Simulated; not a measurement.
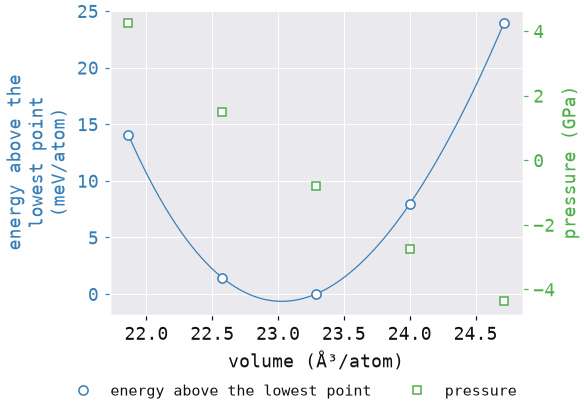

Plotted: energy above the lowest point and pressure against volume for GaAs, space group F-43m (No. 216) (one of a set of cubic test structures, which need not be the stable phase).

Method: equation of state of a cubic crystal from periodic Kohn-Sham density functional theory without spin, third-order Birch-Murnaghan fit to the free energies; pressure corrected for the finite basis (development build). Level: HSE06.

| setting | value |
| --- | --- |
| structure type | zinc blende |
| atoms in cell | 2 |
| space group number | 216 |
| lattice centring | face-centred primitive |
| k mesh | 4×4×4 |
| occupation method | Fermi–Dirac |
| occupation width | 0.05 eV |
| wave cutoff | 1020 eV |
| datasets | hand-made PAW |
| density tolerance | 1e-10 eV |
| bands | 22 |
| density cutoff ratio | 5 |
| search for lower states | default |
| exchange singularity | regularized |

Question: What equilibrium volume and bulk modulus follow from the curve?

Answer: A third-order Birch–Murnaghan fit gives V0 = 23.03 Å³/atom, B0 = 72.6 GPa and B′ = 4.5.

Question: What does the pressure do across the range?

Answer: It falls from 4.237 GPa at volume 21.86 Å³/atom to −4.371 GPa at 24.71 Å³/atom, and changes sign near 23.04 Å³/atom.

Limits of the calculation: modest k-mesh, values are not fully converged in k.
